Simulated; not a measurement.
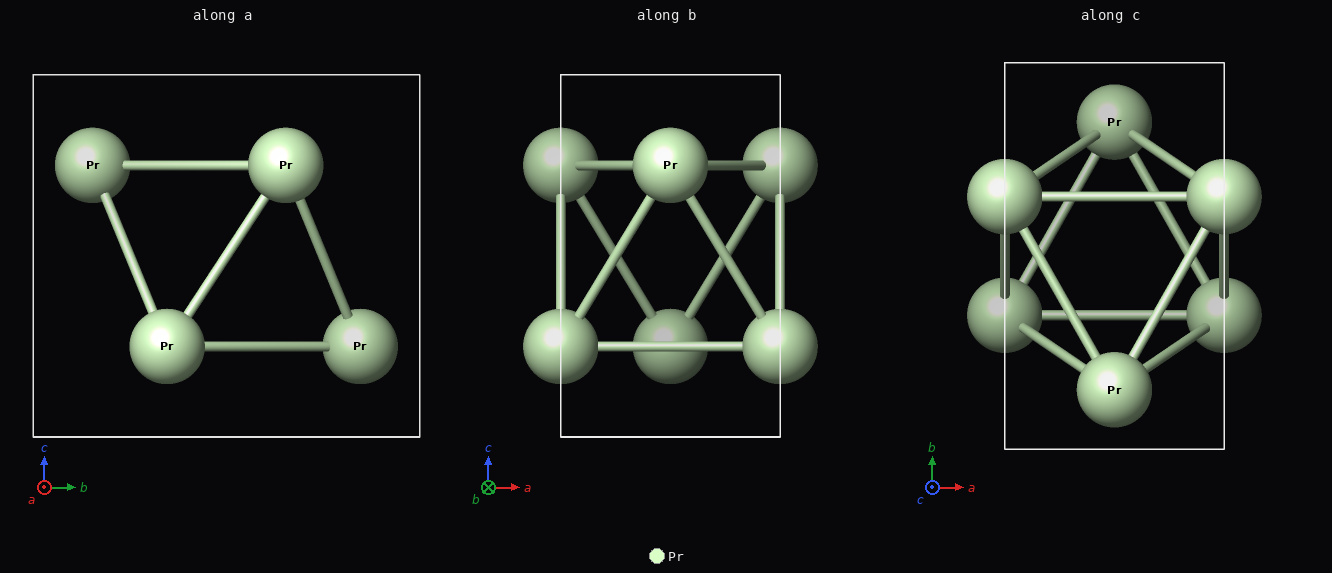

We look at a ball-and-stick model of the crystal along the a axis, along the b axis and along the c axis. Atoms at the boundary of the conventional unit cell (the box) are drawn once for each face, edge or corner they touch.

Lattice parameters: a = 3.6928 Å, b = 6.5055 Å, c = 6.1003 Å, α = 90.000°, β = 90.000°, γ = 90.000°.

Question: Give the structure in the form of a CIF in P1 with every atom of the cell, with free fractional coordinates to two decimals.

Answer:
```cif
data_structure
_symmetry_space_group_name_H-M 'P 1'
_symmetry_Int_Tables_number 1
_cell_length_a 3.6928
_cell_length_b 6.5055
_cell_length_c 6.1003
_cell_angle_alpha 90.000
_cell_angle_beta 90.000
_cell_angle_gamma 90.000
_cell_volume 146.55
loop_
_atom_site_label
_atom_site_type_symbol
_atom_site_fract_x
_atom_site_fract_y
_atom_site_fract_z
_atom_site_occupancy
Pr1 Pr 0.00 0.65 0.75 1
Pr2 Pr 0.50 0.85 0.25 1
Pr3 Pr 0.50 0.15 0.75 1
Pr4 Pr 0.00 0.35 0.25 1
```

Source of the structure: a structure type filled with this element by a generator (whether the element takes this form wasn't checked). It was relaxed at fixed volume with DFT PBE+U, scalar-relativistic, plane waves, PAW.

The PBE+U fixed-volume relaxation behind this (2 atoms in its input) took 11 s (wall time) on 4 threads (processor not recorded). The program was a development build.
